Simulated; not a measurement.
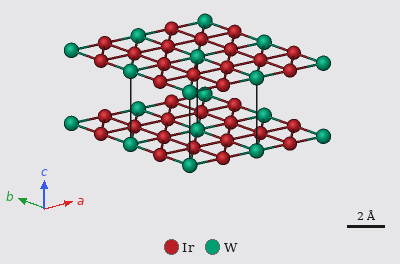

This is the input geometry for a relaxation of crystalline Ir3W (a generated structure, set up in P6/mmm) (coarse preliminary run). Style: ball-and-stick. Shown: the cell of the calculation, repeated 2 × 2 × 1 with one cell outlined, from a free direction.

The calculation used DFT PBE, scalar-relativistic, plane waves, PAW.

Input file:
```yaml
crystal:
  lattice:
    - [4.00726241, 0.0, 0.0]
    - [-2.0036312, 3.47039105, 0.0]
    - [0.0, 0.0, 4.58801044]
  atoms:
    - { symbol: Ir, position: [0.5, 0.0, 0.0] }
    - { symbol: Ir, position: [0.0, 0.5, 0.0] }
    - { symbol: Ir, position: [0.5, 0.5, 0.0] }
    - { symbol: W, position: [0.0, 0.0, 0.0] }
basis:
  ecutwfc: 420
kpoints:
  mp_grid: { grid: [6, 6, 4] }
hamiltonian:
  xc: pbe
scf:
  occupations: { method: gaussian, width: 0.1 }
  lower_state_search: "off"
output:
  forces: true
  stress: true
  eigenvalues: true
relax:
  adjacent_minimum: "off"
  f_tol: 0.04
  max_steps: 70
  cell: { stress_tol: 0.4 }
```

Run as
```bash
dft run input.yaml --threads 1 --pin off --max-ram 2560MiB --backend cpu --events-out ev --progress --plain --runs-dir out
```

> Where does the relaxation end?

The energy falls by 55.248 eV per cell of the calculation in 19 accepted moves (21 points after the start). All forces vanish by symmetry, so only the cell relaxes. Pressure: 437.50 GPa at the start and −0.07 GPa at the end. At 2 points the geometry stayed and the basis and grid were re-selected for the new cell (energy shift of 1.211 eV per cell of the calculation at most each time). The atoms keep their places relative to the cell (all moves are under 0.005 Å). The drawn cell changes as follows: a = b 4.007 → 5.355 Å (+33.6 %), c 4.588 → 2.630 Å (−42.7 %); the volume changes by +2.3 %. Among the contacts that change: Ir1–Ir1 4.588 → 2.630 Å, W4–W4 4.588 → 2.630 Å, Ir1–W4 2.004 → 2.677 Å, Ir1–Ir2 2.004 → 2.677 Å. The space group stays P6/mmm (No. 191). The run took 41 s on 1 thread of Intel(R) Xeon(R) Platinum 8488C (Sapphire Rapids), with other jobs on the host, peak memory 0.41 GiB.

Step by step:

```csv
step,"E − E(0), meV/atom","pressure, GPa","volume, Å³/atom",note
0,0.00,437.50,15.951,
1,-5242.29,277.34,17.542,
2,-8677.65,168.93,19.203,
3,-10776.29,93.26,20.939,
4,-11930.49,42.23,22.172,
5,-12348.80,11.16,22.581,
6,-12436.72,0.66,21.965,
7,-12512.08,-3.18,20.961,
8,-12626.01,-5.17,19.834,
9,-12818.69,-7.05,18.684,
10,-13085.94,-8.57,17.547,
11,-13316.73,-5.67,16.379,
12,-13385.78,6.42,15.195,
13,-13387.95,-4.29,15.552,
14,-13391.72,-0.18,15.496,
15,-13391.97,0.25,15.534,
16,-13392.00,-0.02,15.530,
17,-13694.69,22.14,15.530,"same geometry, new basis"
18,-13788.16,9.90,15.899,
19,-13811.44,-0.67,16.358,
20,-13811.58,-0.04,16.324,
21,-13811.90,-0.07,16.324,"same geometry, new basis"
```

The structure at the end:

```
CELL_PARAMETERS angstrom
5.35471 0.00000 0.00000
-2.67736 4.63732 0.00000
0.00000 0.00000 2.62964
ATOMIC_POSITIONS crystal
Ir 0.50000 0.00000 0.00000
Ir 0.00000 0.50000 0.00000
Ir 0.50000 0.50000 0.00000
W 0.00000 0.00000 0.00000
```

After the run, drawn alike:

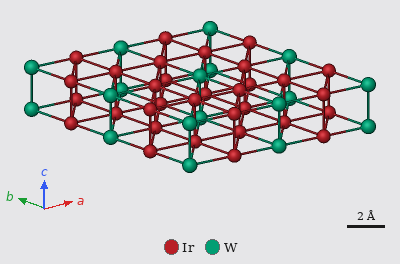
